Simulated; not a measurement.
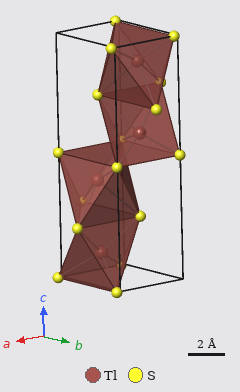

A crystal of TlS (a generated structure, set up in P1), before the relaxation. The picture is a polyhedral view of the cell of the calculation, reduced to other axes, seen from a free direction. Lengths and directions refer to the drawn axes.

The start is a swapped structure.

Theory: DFT, PAW plane waves, PBE.

The input:
```yaml
crystal:
  lattice:
    - [2.11497973, 3.7656762, 0.06109824]
    - [-1.92479561, 3.65587332, 0.05457641]
    - [0.02325522, 0.23815263, 14.74139958]
  atoms:
    - { symbol: Tl, position: [0.339622, 0.335609, 0.10222] }
    - { symbol: Tl, position: [0.680803, 0.66171, 0.594186] }
    - { symbol: Tl, position: [0.313077, 0.375023, 0.399395] }
    - { symbol: Tl, position: [0.661187, 0.669724, 0.892202] }
    - { symbol: S, position: [0.96171, 0.056646, 0.996701] }
    - { symbol: S, position: [0.00629, 0.006717, 0.507391] }
    - { symbol: S, position: [0.654004, 0.681339, 0.25472] }
    - { symbol: S, position: [0.314011, 0.333968, 0.751144] }
kpoints:
  mp_grid: { grid: [5, 5, 2], shift: [0.0, 0.0, 0.0] }
magnetization:
  spin_polarized: false
scf:
  occupations: { method: fermi_dirac }
  lower_state_search: "off"
hamiltonian:
  pseudopotentials: { kind: paw }
  xc: pbe
basis:
  ecutwfc: 420
  fft_grid_basis: typed
relax:
  max_steps: 80
output:
  forces: true
  stress: true
  eigenvalues: true
  populations: true
  elf: true
  write_potential: true
  volumetric_format: npy
  dos:
    e_range: [-12, 8]
    de: 0.05
    projected: { site_lists: { S: [S], Tl: [Tl] } }
  bader: false
checkpoint:
  read: saved_state
```

Launched with:
```bash
dft run input.yaml --threads 2 --pin off --max-ram 3584MiB --backend cpu --events-out ev --progress --plain --runs-dir out
```

### Predict the outcome.

Over 10 accepted moves (11 points after the start) the energy falls by 209 meV per atom. Largest force component: 2 eV/Å at the start, 0.0071 eV/Å at the end. The line search rejected the trial step at point 8 of the run, counted from 0. The largest move is that of S7, 0.48 Å roughly along [0 −3 1]. By element the largest moves are S 0.48 Å, Tl 0.43 Å. The cell doesn't change. Near-neighbour distances that change, for instance: Tl3–S7 3.239 → 2.588 Å, Tl4–S8 3.331 → 2.805 Å, Tl4–S8 (another image) 3.084 → 2.576 Å, Tl2–S6 2.624 → 3.056 Å. Among the angles between lasting bonds that change: Tl2–S6–Tl3 83.3° → 99.1°, Tl2–S6–Tl2 100.2° → 85.1°, S6–Tl2–S6 100.2° → 85.1°. The space group stays P1 (No. 1).

Final geometry:

```xyz
8
Lattice="2.1150 3.7657 0.0611 -1.9248 3.6559 0.0546 0.0233 0.2382 14.7414" Properties=species:S:1:pos:R:3 pbc="T T T"
Tl   -0.1302    2.5354    1.7147
Tl    0.2187    5.0161    9.1212
Tl    0.0114    2.8315    5.5468
Tl    0.1080    4.9092   12.9314
S     1.9160    4.1778   14.5972
S    -1.7938    3.6641    7.1945
S    -0.1109    5.2925    4.1804
S     0.2670    2.5113   11.4851
```

After the run, drawn alike:

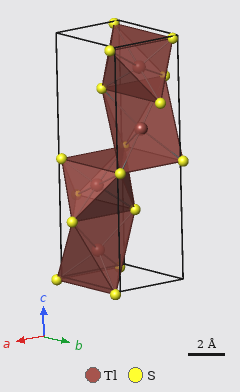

The run behind this (8 atoms in its input) took 2.3 min of wall time on 2 threads of Intel Xeon Platinum 8259CL (Skylake/Cascade Lake). The host was shared with other jobs. The program was a development build.
